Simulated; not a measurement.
# GdB$_{6}$: what the fields show

Input file:

```
crystal:
  lattice:
    - [-4.0874201145, 0.0, -4.0874201145]
    - [0.0, -4.0874201145, 4.0874201145]
    - [-4.0874201145, 4.0874201145, 4.0874201145]
  atoms:
    - { symbol: Gd, position: [0.0, 1.0, 0.0], spin: 7.44 }
    - { symbol: Gd, position: [0.6666666667, 0.3333333333, 0.3333333333], spin: 7.44 }
    - { symbol: Gd, position: [0.3333333333, 0.6666666667, 0.6666666667], spin: 7.44 }
    - { symbol: B, position: [0.2006656923, 0.1003328462, 0.6003328462] }
    - { symbol: B, position: [0.867332359, 0.4336661795, 0.9336661795] }
    - { symbol: B, position: [0.5339990256, 0.7669995128, 0.2669995128] }
    - { symbol: B, position: [0.7993343077, 0.8996671538, 0.3996671538] }
    - { symbol: B, position: [0.4660009744, 0.2330004872, 0.7330004872] }
    - { symbol: B, position: [0.132667641, 0.5663338205, 0.0663338205] }
    - { symbol: B, position: [0.1003328462, 0.8996671538, 0.3996671538] }
    - { symbol: B, position: [0.7669995128, 0.2330004872, 0.7330004872] }
    - { symbol: B, position: [0.4336661795, 0.5663338205, 0.0663338205] }
    - { symbol: B, position: [0.8996671538, 0.1003328462, 0.6003328462] }
    - { symbol: B, position: [0.5663338205, 0.4336661795, 0.9336661795] }
    - { symbol: B, position: [0.2330004872, 0.7669995128, 0.2669995128] }
    - { symbol: B, position: [0.1003328462, 0.2006656923, 0.3996671538] }
    - { symbol: B, position: [0.7669995128, 0.5339990256, 0.7330004872] }
    - { symbol: B, position: [0.4336661795, 0.867332359, 0.0663338205] }
    - { symbol: B, position: [0.8996671538, 0.7993343077, 0.6003328462] }
    - { symbol: B, position: [0.5663338205, 0.132667641, 0.9336661795] }
    - { symbol: B, position: [0.2330004872, 0.4660009744, 0.2669995128] }
basis:
  ecutwfc: 420
  xc_grid: 2
kpoints:
  mp_grid: { grid: [4, 4, 3], shift: [0.0, 0.0, 0.0] }
hamiltonian:
  xc: pbesol
scf:
  occupations: { method: gaussian, width: 0.05 }
  lower_state_search: "off"
output:
  forces: true
  stress: true
  eigenvalues: true
  populations: true
  hubbard: { sites: [{ species: Gd, l: f }] }
  write_density: true
  write_potential: true
  elf: true
  volumetric_format: npy
magnetization:
  spin_polarized: true
```

Run with:

```sh
dft run input.yaml --threads 8 --pin off --max-ram 14336MiB --backend cpu --events-out ev --progress --plain --runs-dir out
```

Space group Pm-3m; a generated structure, not necessarily the stable one; built by placing these elements on a known structure type; spin-polarised.

Theory: DFT PBEsol, scalar-relativistic, plane waves, PAW.

The density is the valence pseudo-density of a PAW calculation; it isn't the true density close to the nuclei.

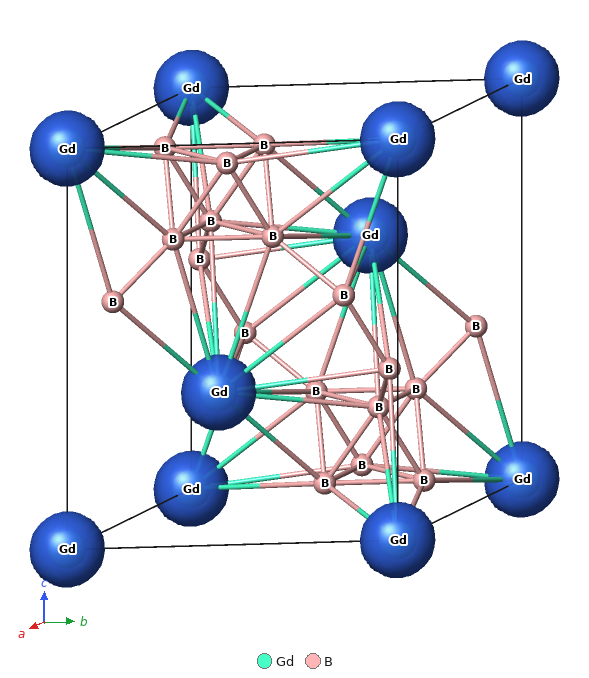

Figure 1. Isosurface of the spin density (up minus down) at +1.5 e/Å³ (blue), seen slightly off an axis. Sticks mark near contacts.

Q: Describe the spin distribution.

A: The spin density sits on Gd: +6.7 μB (×3) in one cell of 21 atoms: parallel moments (a ferromagnetic arrangement) in this solution. The cell of the calculation (21 atoms) carries 20.1 μB of net spin moment.

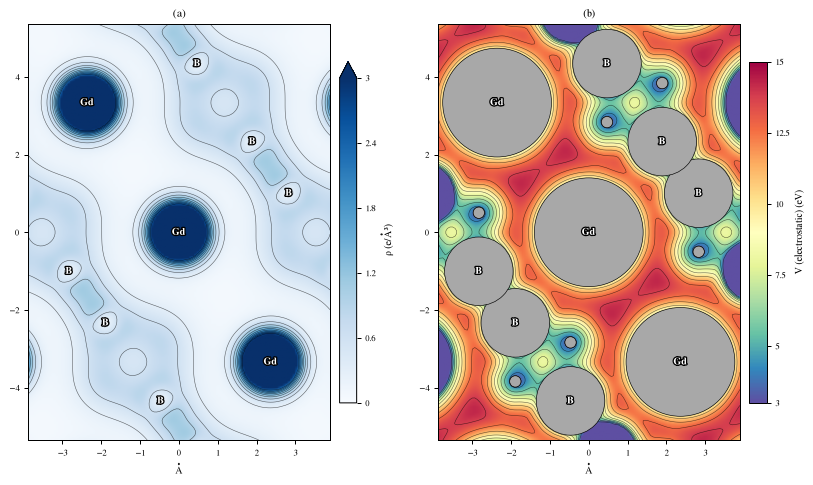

Figure 2. (a) valence electron density; (b) electrostatic potential (local pseudopotential plus Hartree) felt by an electron on the (110) plane of the calculation cell. Grey discs cover the atomic cores in the potential map.

Q: What do the fields say about this system?

A: The plane passes through Gd and B nuclei.
Atoms just off the plane (B, 0.9 Å away) can leave unmarked features too.
B–B (1.63 Å): ρ at the midpoint is about 1.1 e/Å³.
Gd–B (3.00 Å): the density is about 0.14 e/Å³ at the midpoint.
Between the atoms the lowest density in this plane is 0.06 e/Å³.
Outside the cores the potential energy rises away from the atoms and is highest about 1.6 Å from the nearest atoms; its zero is arbitrary.

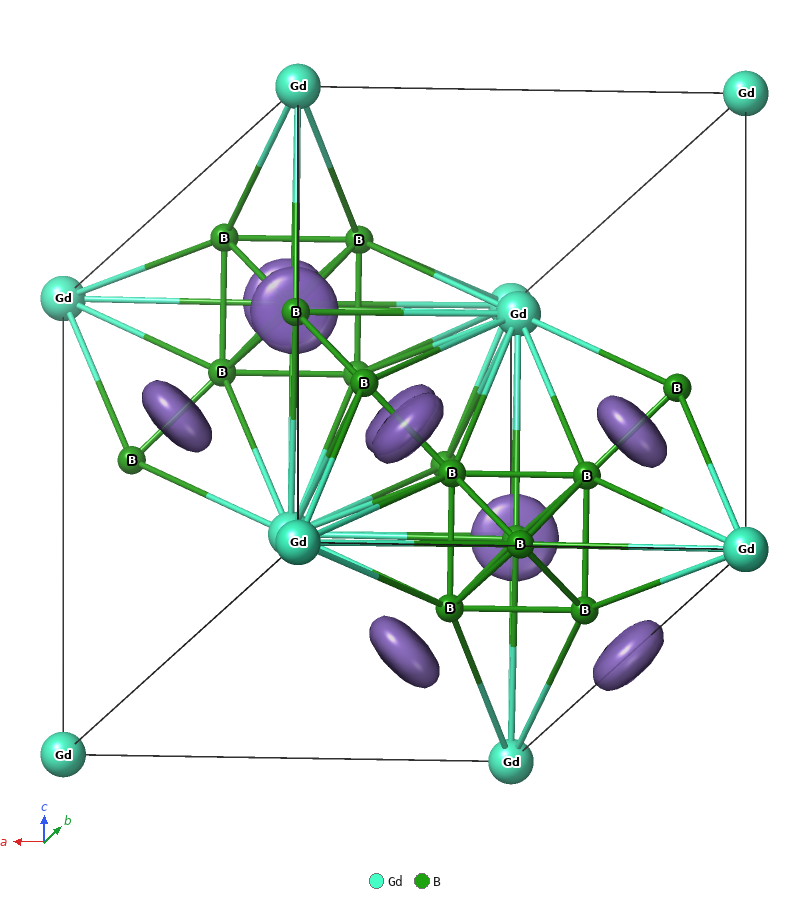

Figure 3. Isosurface of the electron localisation function at 0.85 (purple), seen at an oblique angle. Only the valence region is drawn (cores and ρ < 0.01 e/Å³ removed). Sticks mark near contacts.

Q: Describe the localisation domains.

A: The ELF exceeds this value in nine regions between bonded B–B atoms, counted in one cell of 21 atoms. Any copies at cell faces, edges or corners count once.


B–B (1.63 Å): the ELF peaks at about 0.95 between the atoms. Gd–B (3.00 Å): the ELF peaks at about 0.55 in the valence shell of B, 0.8 Å from its nucleus, and drops to about 0.05 between the two atoms (no localised pair shows between them).

Q: Metal or insulator at this level of theory?

A: It is metallic or semimetallic at this level of theory: no gap opens.

Timing: the PBEsol single point behind this (21 atoms in its input) took 4.8 s of wall time on 8 threads of Intel Xeon Platinum 8488C (Sapphire Rapids), with a peak memory of 1.3 GiB. The host was shared, so the time is rough. The program was a development build.
